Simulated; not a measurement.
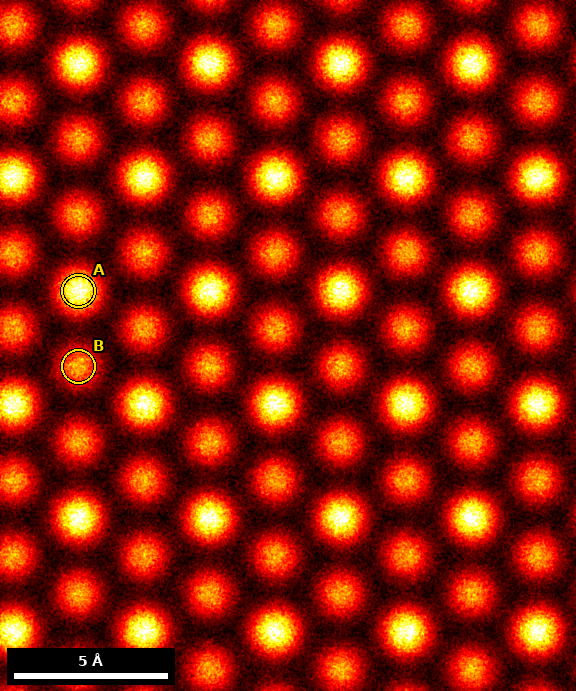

HAADF-like image of LuBi (P6_3/mmc, No. 194) along [001]. Simulation: incoherent imaging, intensity Z^1.7 per atom, probe width 1.30 Å, thin sample. The probe carries 25 % of its weight in a tail 2.5 times as wide. Shot noise was added. Structure: coordinates from a relaxation at fixed volume with the program, DFT PBEsol, scalar-relativistic, plane waves, PAW; the starting structure was generated, so it need not be a known form of this composition.

Assign the marked columns.

Answer. A: Lu (2 Lu per 7.18 Å along the beam; the brightest kind). B: Bi (1 Bi per 7.18 Å along the beam; about 60 % of the brightest peak). Brightness is counted from the darkest point of the image.

Timing: the PBEsol fixed-volume relaxation behind this (4 atoms in its input) took 17 s of wall time on 4 threads (processor not recorded). The program was a development build.
